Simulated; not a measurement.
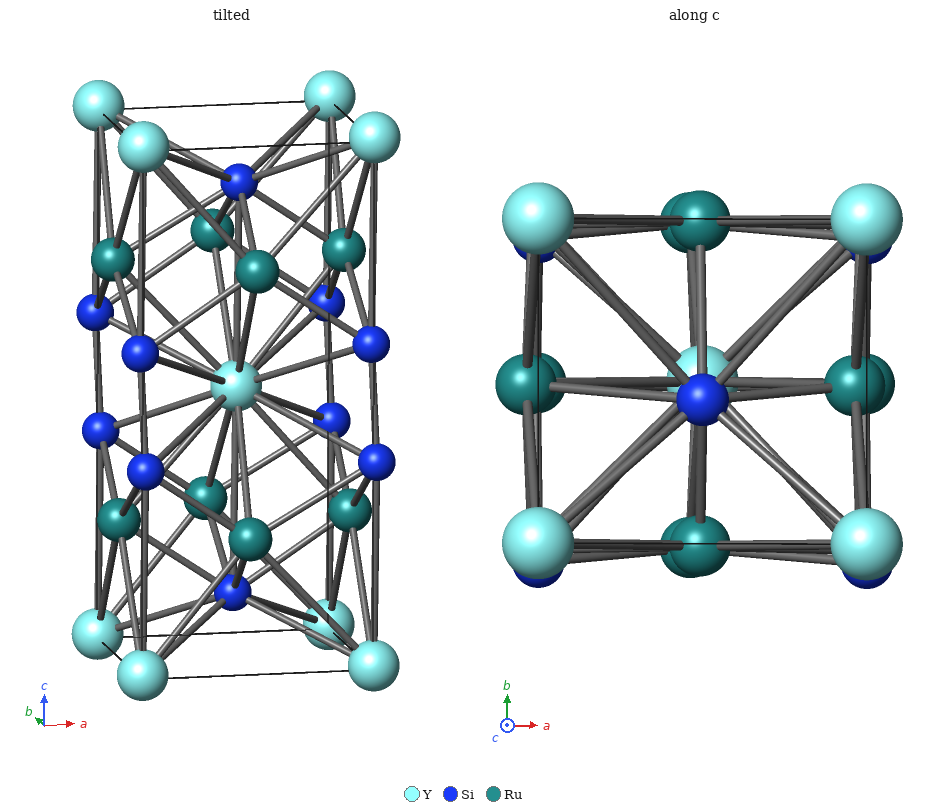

The image is a ball-and-stick drawing of a crystal, viewed slightly off an axis and along the c axis. Thin lines show the drawn cell (a repeat of the simulation cell), with boundary atoms drawn in all their periodic places.

Cell constants: a = 4.223 Å, b = 4.173 Å, c = 9.650 Å, α = 90.54°, β = 89.62°, γ = 90.20°.

Which compound is drawn?

Answer. YSi2Ru2. The cell holds 2 Y, 4 Si, 4 Ru, counting shared atoms by their share.

What pseudo-symmetry does the cell have?

Answer. It is a distorted form of a body-centred tetragonal structure, space group I4/mmm (No. 139) within 0.60 Å: ThCr₂Si₂ type.

About the cell: it is a known structure type with the cell strained and the atoms shaken on purpose, and it is unrelaxed. A calculation with the program used it as input.

At this level of theory the cell isn't at rest (stretched, at -5 GPa and force components up to 5.3 eV/Å), so its distances can differ from those at equilibrium, the more so the softer the solid.

Timing: the run behind this (5 atoms in its input) took 1.7 min of wall time on 2 threads (processor not recorded). The program was a development build.
